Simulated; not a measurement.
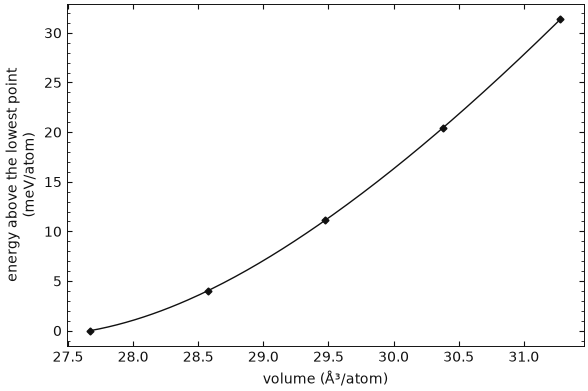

Caption: Energy above the lowest point against volume for Hg, space group Pm-3m (No. 221) (one of a set of cubic test structures, which need not be the stable phase).

The energy above the lowest point rises from 0.0 meV/atom at volume 27.67 Å³/atom to 31.4 meV/atom at 31.28 Å³/atom.

How it was computed, with a development build: equation of state of a cubic crystal from periodic Kohn-Sham density functional theory without spin; pressure corrected for the finite basis. Level: r2SCAN, no spin-orbit coupling.

```
                setting                  value
         structure type           simple cubic
          atoms in cell                      1
     space group number                    221
       lattice centring           simple cubic
                 k mesh               11×11×11
      occupation method            Fermi–Dirac
       occupation width                 0.1 eV
            wave cutoff                 260 eV
               datasets  all-electron datasets
      density tolerance               1e-09 eV
                  bands                     14
   density cutoff ratio                      7
                nucleus                  point
search for lower states                default
```

Note: cubic model structure, not the ambient form; modest k-mesh, values are not fully converged in k; the volumes run don't bracket the minimum of the energy, so any equilibrium value is extrapolated.

One of the inputs:
```
crystal:
  lattice:
    - [3.089042468787, 0.0, 0.0]
    - [0.0, 3.089042468787, 0.0]
    - [0.0, 0.0, 3.089042468787]
  atoms:
    - { symbol: Hg, position: [0, 0, 0] }
kpoints:
  mp_grid: { grid: [11, 11, 11] }
hamiltonian:
  xc: r2scan
  pseudopotentials:
    kind: all_electron
    relativity: scalar
    datasets: crystal
    dataset_attempts: all
    nuclear_model: point
scf:
  occupations: { method: fermi_dirac, width: 0.1 }
  convergence: { dr2_threshold: "1e-9 eV" }
  max_iter: 300
output:
  forces: true
  stress: true
```

Run as:
```bash
dft run input.yaml --threads 1
```
